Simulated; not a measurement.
# Run report: Co, geometry relaxation (part 2 of 2)

Co (P6/mmm, 1 atom in the cell); DFT, PBE, plane waves, PAW, spin-polarised; cutoff 420 eV, 22×22×21 k-mesh, Fermi–Dirac smearing of 0.1 eV, collinear spins.

Geometry of the input (Å; fractional positions):
```
2.1531  0.0000  0.0000
-1.0765  1.8646  0.0000
0.0000  0.0000  2.0361
Co 0.0000  0.0000  0.0000
```

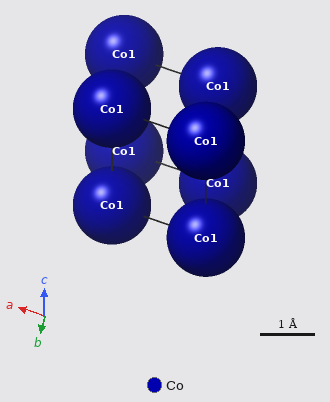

**Figure 1.** The geometry at step 1 of the log (spheres-only view of the cell of the calculation, seen at an oblique angle; atoms are numbered from 1 in the order of the input).

## Output, continued
```
relax step   2: F+E_penalty+E_count = -5124.47804435 eV  Δ(F+E_penalty+E_count) = -1.455e-5 eV  max|allowed force component| = 0.000e0 eV/Å  Δτ_max = 0.0000 Å  P = +138.523 GPa  Ω = 8.174 Å³  energy of the carried Pulay correction = -2.037e-8 eV  fix = [volume]  reactions: volume +138.523 GPa  (5 SCF iters, dr2 threshold 1.00e-7 eV, accepted)
iter 1 solved again at ethr=5.43e-10 eV; its pass at ethr=3.10e-3 eV (dr2=9.23e-8 eV) is discarded
SCF iter   1: F=—  HF=-5124.478046 eV  |F-HF|=—  |Δ(HF+E_count)|=         —  Δρ=6.53e-5 (↑6.53e-5 ↓4.77e-5)  dr2=9.37e-8  dr2_m=1.92e-7  M=0.000 μB ∫|m|=0.000 μB  β_m=0.65  ethr=5.43e-10  ⟨swp⟩=1.1  Hψ=231231  notcnv=0
preconditioner: auto → none  [metal: Δε(μ)=0.000 eV  Ē_g=75.062 eV  σ=0.100 eV  W_gap=0.00  n_scr=0 (ndim 8)  ℏωp=39.0 eV  f_vac=0.000  D(μ)=1.64/eV (n_scr^D=26)]
SCF iter   2: F=—  HF=-5124.478046 eV  |F-HF|=—  |Δ(HF+E_count)|=   1.43e-8  Δρ=2.39e-5 (↑2.11e-5 ↓2.39e-5)  dr2=1.47e-8  dr2_m=3.07e-8  M=0.000 μB ∫|m|=0.000 μB  β_m=0.60  ethr=5.43e-10  ⟨swp⟩=1.0  Hψ=47002  notcnv=0
iter 3 did not close the SCF: its close was put off for a magnetic moment that had not settled (scf_convergence_deferred on its scf_iter line)
SCF iter   3: F=-5124.478046 eV  HF=-5124.478046 eV  |F-HF|=5.24e-8  |Δ(HF+E_count)|=   2.57e-8  Δρ=1.92e-5 (↑1.87e-5 ↓1.92e-5)  dr2=5.44e-8  dr2_m=2.03e-9  M=0.000 μB ∫|m|=0.000 μB  β_m=0.45  ethr=8.62e-11  ⟨swp⟩=3.4  Hψ=131141  notcnv=0
iter 4 did not close the SCF: its close was put off for a magnetic moment that had not settled (scf_convergence_deferred on its scf_iter line)
SCF iter   4: F=-5124.478046 eV  HF=-5124.478046 eV  |F-HF|=3.86e-10  |Δ(HF+E_count)|=   1.35e-8  Δρ=5.64e-6 (↑2.20e-6 ↓5.64e-6)  dr2=6.26e-10  dr2_m=7.19e-10  M=0.000 μB ∫|m|=0.000 μB  β_m=0.66  ethr=8.62e-11  ⟨swp⟩=4.0  Hψ=128650  notcnv=0
SCF iter   5: F=-5124.478046 eV  HF=-5124.478046 eV  |F-HF|=1.54e-10  |Δ(HF+E_count)|=  4.37e-11  Δρ=1.41e-6 (↑8.45e-7 ↓1.41e-6)  dr2=2.37e-10  dr2_m=9.89e-12  M=0.000 μB ∫|m|=0.000 μB  ethr=3.68e-12  ⟨swp⟩=3.2  Hψ=119402  notcnv=0
the starting moments were not kept: the SCF closed with an absolute magnetisation of 2.1e-4 μB, where they sum to 2 μB in size (1 site). That is at most 0.1 of that sum.
SCF 3 converged in 5 iterations: F = -5124.478046 eV  dr2 = 2.37e-10
relax step   3: F+E_penalty+E_count = -5124.47804641 eV  Δ(F+E_penalty+E_count) = -2.065e-6 eV  max|allowed force component| = 0.000e0 eV/Å  Δτ_max = 0.0000 Å  P = +138.516 GPa  Ω = 8.174 Å³  energy of the carried Pulay correction = -3.149e-8 eV  fix = [volume]  reactions: volume +138.516 GPa  (5 SCF iters, dr2 threshold 1.00e-7 eV, accepted)
Initial wavefunctions: pseudopotential atomic-orbital guess (no wavefunctions were taken with the density)
iter 1 solved again at ethr=7.14e-10 eV; its pass at ethr=3.10e-3 eV (dr2=1.21e-7 eV) is discarded
SCF iter   1: F=—  HF=-5124.478048 eV  |F-HF|=—  |Δ(HF+E_count)|=         —  Δρ=3.21e-6 (↑2.93e-6 ↓3.21e-6)  dr2=3.63e-10  dr2_m=2.39e-10  M=0.000 μB ∫|m|=0.000 μB  β_m=0.65  ethr=7.14e-10  ⟨swp⟩=1.4  Hψ=250460  notcnv=0
SCF iter   2: F=—  HF=-5124.478048 eV  |F-HF|=—  |Δ(HF+E_count)|=  9.64e-11  Δρ=2.00e-6 (↑2.00e-6 ↓1.64e-6)  dr2=2.15e-11  dr2_m=2.21e-10  M=0.000 μB ∫|m|=0.000 μB  β_m=0.65  ethr=2.13e-12  ⟨swp⟩=1.1  Hψ=47848  notcnv=0
SCF iter   3: F=—  HF=-5124.478048 eV  |F-HF|=—  |Δ(HF+E_count)|=  1.37e-10  Δρ=2.37e-6 (↑1.02e-6 ↓2.37e-6)  dr2=9.22e-11  dr2_m=2.08e-10  M=0.000 μB ∫|m|=0.000 μB  β_m=0.65  ethr=1.00e-12  ⟨swp⟩=1.1  Hψ=47132  notcnv=0
SCF iter   4: F=-5124.478048 eV  HF=-5124.478048 eV  |F-HF|=3.91e-11  |Δ(HF+E_count)|=  3.27e-11  Δρ=7.88e-7 (↑7.88e-7 ↓2.05e-7)  dr2=2.77e-11  dr2_m=9.24e-12  M=0.000 μB ∫|m|=0.000 μB  ethr=1.00e-12  ⟨swp⟩=3.5  Hψ=126575  notcnv=0
the starting moments were not kept: the SCF closed with an absolute magnetisation of 1.9e-4 μB, where they sum to 2 μB in size (1 site). That is at most 0.1 of that sum.
SCF 4 converged in 4 iterations: F = -5124.478048 eV  dr2 = 2.77e-11
relax step   4: F+E_penalty+E_count = -5124.47804786 eV  Δ(F+E_penalty+E_count) = -1.446e-6 eV  max|allowed force component| = 0.000e0 eV/Å  Δτ_max = 0.0000 Å  P = +138.515 GPa  Ω = 8.174 Å³  fix = [volume]  reactions: volume +138.515 GPa  stress off target by 1.95e-3 GPa on what of the cell is left free  SCF on the basis re-selected at this cell (its energy is not comparable with the rows above)  (4 SCF iters)
```

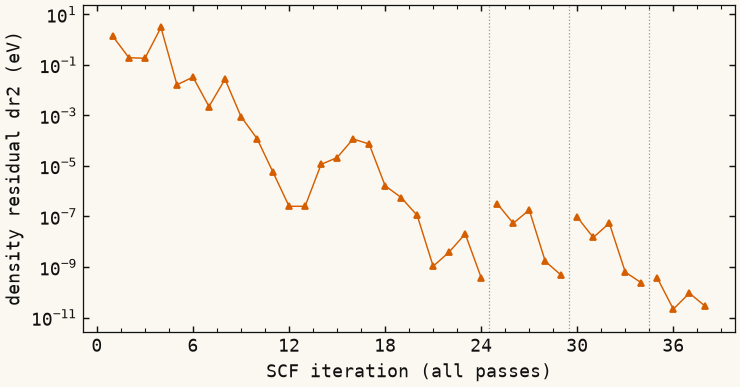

**Figure 2.** Convergence of the self-consistent field: density residual dr2 against the SCF iteration. The dotted lines part the SCF passes of the relaxation: geometry steps, rejected trials and re-solves on a re-selected basis. The passes take 24, 5, 5 and 4 iterations.

```
basis re-selected at this cell: Δ(F+E_penalty+E_count) = -1.446e-6 eV, ΔP = -0.001 GPa vs the last step (what re-selecting the basis moved, of the pressure what is left beyond the Pulay correction that the steps carried, after the strain that the cell walked since its last selection, with what the two solves' SCF thresholds leave and, on support functions, any second-order correction that the steps lacked; it is no measure of the basis error at this ecutwfc). This SCF's stress stands 1.95e-3 GPa from its target on what of the cell is left free (relax.cell.stress_tol is 2.30e-1 GPa) and its largest allowed force component is 0.00e0 eV/Å (relax.f_tol is 5.00e-3 eV/Å): within both
SCF converged after 4 iterations
Magnetization: 0.0002 μB (8.5001 up, 8.4999 down)
Absolute magnetization: 0.0002 μB (∫|ρ↑−ρ↓|, with the PAW one-centre terms)
Spin contamination: 0.0000 ħ² per cell (⟨S²⟩ above its minimum at these occupations)
Per-site moments (μB) at R_I (Å): [(0.00018239162355265128, 0.8393883335856882)]
Free energy (F): -5124.478048 eV
Harris-Foulkes:  -5124.478048 eV  (|F-HF|=3.91e-11)
Internal energy: -5124.423933 eV  (E = F + TS)
E sigma→0 (E₀):  -5124.450990 eV
Entropy (-TS):   -0.054115 eV (-54.115 meV/atom)
Fermi energy:    26.175271 eV
--- Per-component energies (eV) ---
  E_band       = -127.895683
  E_kinetic    = 467.550736
  E_local      = -2483.020451  (includes V_loc(G=0)·N_el)
  E_nonlocal   = 460.807823
  E_hartree    = 1069.144311
  E_xc         = -162.506520
  E_vxc        = -209.997202  (∫ρ·V_xc dr)
  E_paw        = -1521.805843  (= ΣΔE_a)
  E_vpaw       = -501.525632  (= ΣTr[D̂ρ^β])
  E_aug_tail   = 0.000082  (compensation charges beyond the density's cutoff)
  E_ewald      = -2954.594070
  E_smearing   = -0.054115  (= −TS)
  E_closure    = 0.000000  (closes the sum)
  Σ components = -5124.478048   (vs F -5124.478048, Δ=0.00e0)
--- Forces (eV/Å), atoms counted from 1 ---
  atom   1  Co     0.00000000    -0.00000000     0.00000000
  max |Σ_I F_I| component: 3.45e-31 eV/Å
--- Stress (GPa, compression-positive) ---
      138.515958       0.000000      -0.000000
        0.000000     138.515958      -0.000000
       -0.000000      -0.000000     138.513037
  P = ⅓ Tr σ = 138.5150 GPa (1385.150 kbar)
--- Band table (eV; the first three rows and the last of 1144) ---
  k-point 0 ↑: bands = ["-69.4894", "-32.1590", "-32.1590", "-32.0588", "15.4137", "20.4804", "23.4911", "23.4911", "27.0807", "27.0807", "50.5697", "51.2965", "57.5208", "59.2678", "59.2678", "60.9603", "60.9603", "72.0816", "82.2944", "82.2944", "87.7878", "87.9944", "90.5867", "90.5867", "92.7792", "92.7792", "100.0853", "100.0853", "101.7372", "121.3812", "124.3921", "138.4903", "138.4903", "142.0415", "142.0415", "145.3671", "154.1561", "159.7345", "159.7345", "160.2649", "161.4166"]
  k-point 1 ↑: bands = ["-69.4845", "-32.1566", "-32.1566", "-32.0872", "15.5060", "20.5435", "23.5039", "23.5039", "27.0291", "27.0291", "49.5911", "51.3718", "58.5469", "59.4235", "59.4235", "60.9586", "60.9586", "72.0013", "81.5402", "81.5402", "84.5699", "91.3835", "91.5672", "91.5672", "92.2072", "92.2072", "100.6674", "100.6674", "101.7700", "121.4334", "124.4960", "138.5147", "138.5147", "142.1742", "142.1742", "143.9006", "154.3213", "159.0153", "159.0153", "159.4359", "161.0938"]
  k-point 2 ↑: bands = ["-69.4702", "-32.1698", "-32.1497", "-32.1497", "15.7781", "20.7300", "23.5411", "23.5411", "26.8803", "26.8803", "47.5483", "51.5954", "59.8803", "59.8803", "60.6801", "60.9503", "60.9503", "71.8264", "79.9015", "79.9015", "81.4213", "90.7305", "90.7305", "93.8686", "93.8686", "95.0435", "101.8243", "102.0666", "102.0666", "121.5879", "124.7395", "138.3900", "138.3900", "140.7537", "142.4463", "142.4463", "153.9164", "156.6089", "157.4289", "157.4289", "162.9107"]
  k-point 571 ↓: bands = ["-69.0236", "-33.0600", "-32.7987", "-32.7062", "20.6785", "21.2405", "23.7330", "24.2672", "27.9368", "39.2187", "40.7577", "42.3558", "43.4418", "43.8374", "52.6371", "74.1751", "76.3034", "78.7021", "84.3017", "85.0092", "87.4507", "97.5743", "98.6230", "103.2470", "104.5941", "105.8973", "106.1697", "113.0611", "113.1939", "117.2722", "117.9315", "118.2147", "119.9903", "120.8888", "121.7218", "124.0951", "131.6131", "133.2740", "140.2483", "143.5268", "144.7466"]
--- Relaxed structure (3 steps of the walk, 3 accepted, 1 SCFs on fresh bases) ---
  F+E_penalty+E_count = -5124.47804786 eV   max|allowed force component| = 0.000e0 eV/Å   (the final SCF, on the basis selected at the relaxed cell)
  cell:  # Å, volume = 8.1744 Å³
    - [2.1537349862352912, 0.0, 0.0]
    - [-1.0768674931176456, 1.8651892110990904, 0.0]
    - [0.0, 0.0, 2.034880808692577]
  atoms:
    - { symbol: Co, position: [0.0, 0.0, 0.0] }
```

## File rho_z.tsv
```
# z_ang	rho[e/angstrom^3]	rho_spin[e/angstrom^3]
# format = dft-planar-average/11
# lattice	2.153734986	0.000000000	0.000000000
# lattice	-1.076867493	1.865189211	0.000000000
# lattice	0.000000000	0.000000000	2.034880809
# sites	1
# site	27	0.000000000	0.000000000	0.000000000
0.000000	5.656735e0	5.602636e-5
0.135659	4.912140e0	5.415524e-5
0.271317	3.323285e0	4.386559e-5
0.406976	1.922439e0	2.704595e-5
0.542635	1.079165e0	1.342202e-5
0.678294	6.592579e-1	5.310425e-6
0.813952	4.703522e-1	1.322327e-6
0.949611	4.025315e-1	-3.019409e-7
1.085270	4.025315e-1	-3.019409e-7
1.220928	4.703522e-1	1.322327e-6
1.356587	6.592579e-1	5.310425e-6
1.492246	1.079165e0	1.342202e-5
1.627905	1.922439e0	2.704595e-5
1.763563	3.323285e0	4.386559e-5
1.899222	4.912140e0	5.415524e-5
```

## Trajectory as extended XYZ (Å, eV, eV/Å), 4 frames, from step=1 to step=4
```
1
Lattice="2.1531 0.0000 0.0000 -1.0765 1.8646 0.0000 0.0000 0.0000 2.0361" Properties=species:S:1:pos:R:3:forces:R:3 step=1 energy=-5124.47803 pressure_GPa=138.54
Co    0.0000    0.0000    0.0000    0.0000   0.0000   0.0000
1
Lattice="2.1535 0.0000 0.0000 -1.0768 1.8650 0.0000 0.0000 0.0000 2.0353" Properties=species:S:1:pos:R:3:forces:R:3 step=2 energy=-5124.47804 pressure_GPa=138.52
Co    0.0000    0.0000    0.0000    0.0000   0.0000   0.0000
1
Lattice="2.1537 0.0000 0.0000 -1.0769 1.8652 0.0000 0.0000 0.0000 2.0349" Properties=species:S:1:pos:R:3:forces:R:3 step=3 energy=-5124.47805 pressure_GPa=138.52
Co    0.0000    0.0000    0.0000    0.0000   0.0000   0.0000
1
Lattice="2.1537 0.0000 0.0000 -1.0769 1.8652 0.0000 0.0000 0.0000 2.0349" Properties=species:S:1:pos:R:3:forces:R:3 step=4 energy=-5124.47805 pressure_GPa=138.51
Co    0.0000    0.0000    0.0000    0.0000   0.0000   0.0000
```

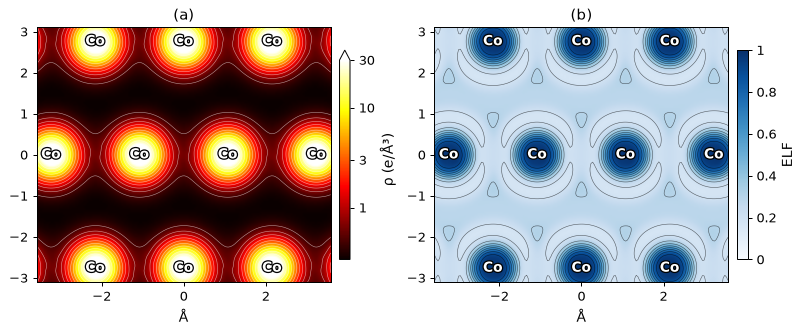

**Figure 3.** (a) valence charge density (pseudo); (b) electron localisation function on the (011) plane of the conventional cell. The plane passes through Co nuclei. Co–Co (2.15 Å): ρ at the midpoint is about 0.63 e/Å³; the ELF is about 0.25 at the midpoint (no shared electron pair). Away from the nuclei the density in this plane falls to 0.3 e/Å³ at its lowest. The strong features right at Co lie inside the PAW spheres (semicore, d or f shells) and say nothing about bonding. The fields are those of the smooth PAW valence density.

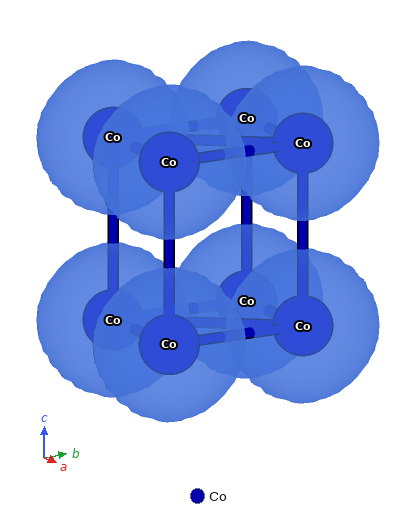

**Figure 4.** Isosurface of the valence pseudo-density at 1 e/Å³ (blue), seen slightly off an axis. Sticks mark near contacts. The outline is the cell set on symmetry axes. At this value the density breaks into separate islands; it holds about 85 % of the electrons treated as valence (semicore included). It is pinched off along the Co–Co (2.03 Å) and Co–Co (2.15 Å) contacts. On the grid the lowest density along these lines, outside the cores, is 0.74 e/Å³ (Co–Co, 2.03 Å) and 0.63 e/Å³ (Co–Co, 2.15 Å).

The run behind this took 2.6 min (wall time) on one thread of Arm Neoverse V1, with a peak memory of 0.63 GiB. Launch command: `dft run input.yaml --threads 1 --pin off --max-ram 3072MiB --backend cpu --events-out ev --progress --plain --runs-dir out`. The host was shared with other jobs. The program was a development build.
